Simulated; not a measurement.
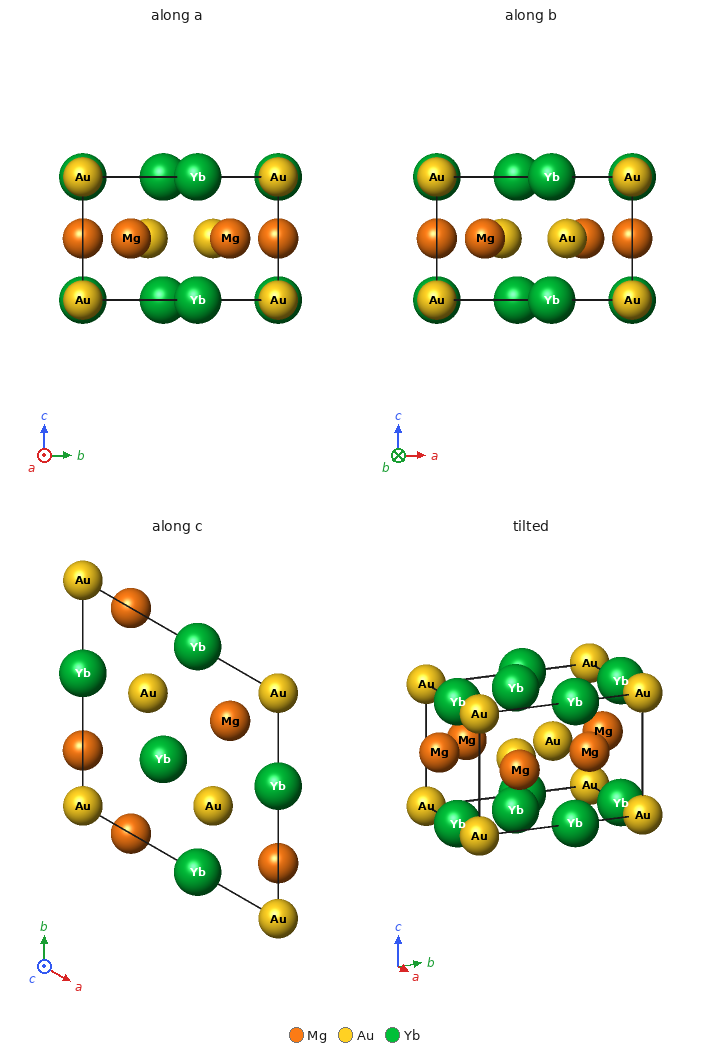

This spheres-only model is shown along the a axis, along the b axis, along the c axis and slightly off an axis. The edges of the conventional unit cell are marked.

Lattice parameters: a = 7.346 Å, b = 7.346 Å, c = 4.009 Å, α = 90.00°, β = 90.00°, γ = 120.00°. Put a along x and b in the xy plane.

> Set out the cell and atoms as a POSCAR file, with free fractional coordinates to two decimals.

```
Mg Au Yb
1.0
     7.346    0.000    0.000
    -3.673    6.362    0.000
     0.000    0.000    4.009
Mg Au Yb
3 3 3
Direct
  0.00 0.25 0.50
  0.25 0.00 0.50
  0.75 0.75 0.50
  0.00 0.00 0.00
  0.6667 0.3333 0.50
  0.3333 0.6667 0.50
  0.00 0.59 0.00
  0.59 0.00 0.00
  0.41 0.41 0.00
```

Note that this is a generated cell, made by putting these elements into a known structure type (the compound may or may not exist in this form), and that it hasn't been relaxed. The program was used for an electronic-structure calculation on it.

At this level of theory the cell isn't at rest (compressed, at 7 GPa), so its distances can differ from those at equilibrium, the more so the softer the solid.

Timing: the run behind this (9 atoms in its input) took 6.1 min on one thread (processor not recorded). The program was a development build.
